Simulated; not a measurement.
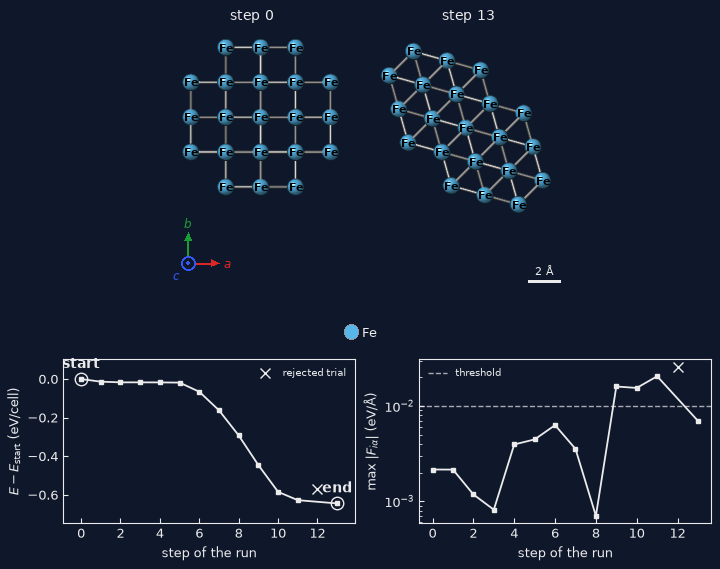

First and last geometry of a relaxation of crystalline Fe (a generated structure, set up in I4_1/amd), with the history of the run. Style: ball-and-stick. Shown: the conventional cell (2 times the calculation's cell), along the c axis. Lengths and directions refer to the drawn axes.

Phase: beta-Sn type.

These are results of an electronic-structure code, DFT, PBE, plane waves (420 eV) with PAW, scalar-relativistic, not measurements.

The input:
```yaml
crystal:
  lattice:
    - [-2.245591907, 2.245591907, 1.2260931812]
    - [2.245591907, -2.245591907, 1.2260931812]
    - [2.245591907, 2.245591907, -1.2260931812]
  atoms:
    - { symbol: Fe, position: [0.0, 0.0, 0.0], spin: 2.5 }
    - { symbol: Fe, position: [0.75, 0.25, 0.5], spin: -2.5 }
hamiltonian:
  xc: pbe
  pseudopotentials:
    kind: paw
    paw:
      Fe: "pseudopotentials/Fe.paw"
basis:
  ecutwfc: 420
  fft_grid_basis: typed
kpoints:
  mp_grid: { grid: [14, 14, 10], shift: [0, 0, 0] }
magnetization:
  spin_polarized: true
scf:
  occupations: { method: fermi_dirac, width: 0.05 }
relax:
  max_steps: 60
  f_tol: 0.01
  cell: {}
```

Launched with:
```bash
dft run input.yaml --threads 1 --pin off --max-ram 3584MiB --backend cpu --events-out ev --progress --plain --runs-dir out
```

### Did the run converge, and what did it change?

The run was cut off at its time limit before the relaxation converged, so the last structure is only a point on the way. The atoms keep their places relative to the cell (all moves are under 0.005 Å). The drawn cell changes as follows: a = b 4.491 → 4.486 Å (−0.1 %), c 2.452 → 2.440 Å (−0.5 %), α 90.0° → 89.9°, β 90.0° → 89.9°, γ 90.0° → 121.4°; the volume changes by −15.3 %. Some distances before and after: Fe1–Fe1 3.404 → 2.507 Å, Fe1–Fe1 (another image) 2.452 → 2.440 Å. New near contacts form: Fe1–Fe1 (3.40 → 2.51 Å), Fe1–Fe1 (3.40 → 2.52 Å), Fe2–Fe2 (3.40 → 2.51 Å), Fe2–Fe2 (3.40 → 2.52 Å). Among the angles between lasting bonds that change: Fe2–Fe1–Fe2 94.0° → 123.6°, Fe2–Fe1–Fe2 94.0° → 65.3°, Fe2–Fe1–Fe2 94.0° → 65.5°. The space group (tolerance 0.01 Å) goes from I4_1/amd (No. 141) to C2/c (No. 15). After 12 accepted moves (13 points after the start) the energy has fallen by 0.644 eV per cell of the calculation. The largest force component goes from 0.0022 to 0.007 eV/Å. The pressure goes from −3.13 to −3.74 GPa. The line search rejected the trial step at point 12 of the run, counted from 0. Cost: 30 min on 1 thread of Intel(R) Xeon(R) Platinum 8259CL CPU @ 2.50GHz (Skylake/Cascade Lake), with other jobs on the host, peak memory 0.99 GiB.
